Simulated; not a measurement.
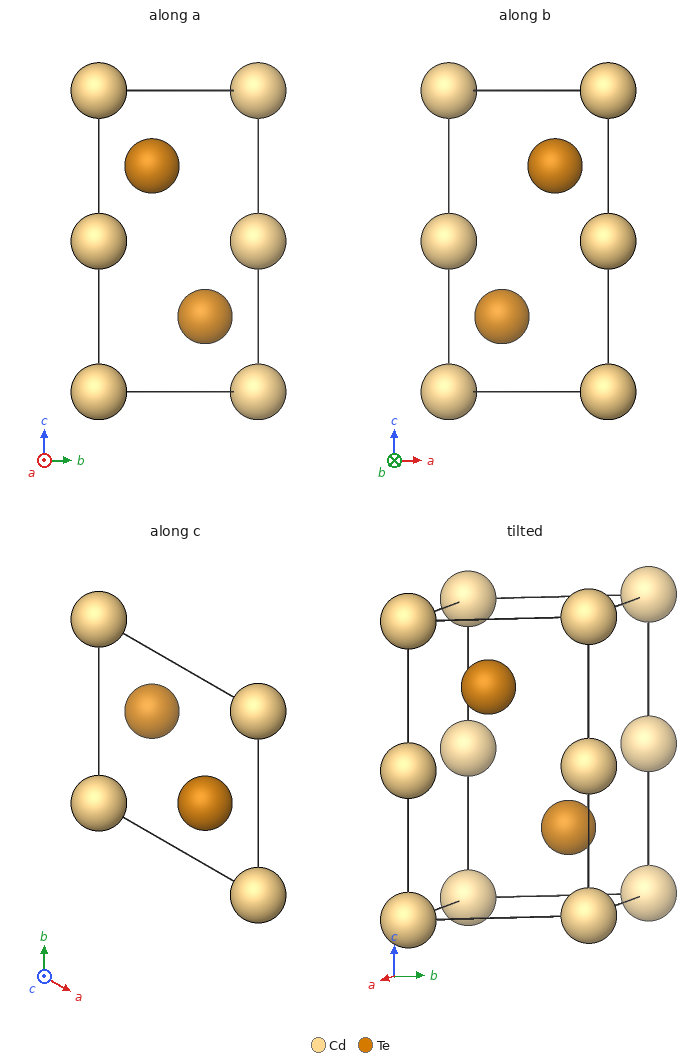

We look at a spheres-only model of the crystal along the a axis, along the b axis, along the c axis and slightly off an axis. Lines trace the edges of the conventional unit cell.

Lattice parameters: a = 4.3150 Å, b = 4.3150 Å, c = 7.0705 Å, α = 90.000°, β = 90.000°, γ = 120.000°.

Put the structure into a CIF with its space group and independent sites.

Answer.
```cif
data_structure
_symmetry_space_group_name_H-M 'P 63/m m c'
_symmetry_Int_Tables_number 194
_cell_length_a 4.3150
_cell_length_b 4.3150
_cell_length_c 7.0705
_cell_angle_alpha 90.000
_cell_angle_beta 90.000
_cell_angle_gamma 120.000
_cell_volume 114.01
loop_
_atom_site_label
_atom_site_type_symbol
_atom_site_symmetry_multiplicity
_atom_site_Wyckoff_symbol
_atom_site_fract_x
_atom_site_fract_y
_atom_site_fract_z
_atom_site_occupancy
Cd1 Cd 2 a 0.0000 0.0000 0.0000 1
Te1 Te 2 c 0.3333 0.6667 0.2500 1
```

Provenance: a structure type filled with these elements by a generator (whether the compound takes this form wasn't checked). Earlier steps of the study may have refined or changed the cell and positions. It was the input of a calculation with the program.

Cost: the r2SCAN single point behind this (4 atoms in its input) took 16 s of wall time on 2 threads (processor not recorded). The program was a development build.
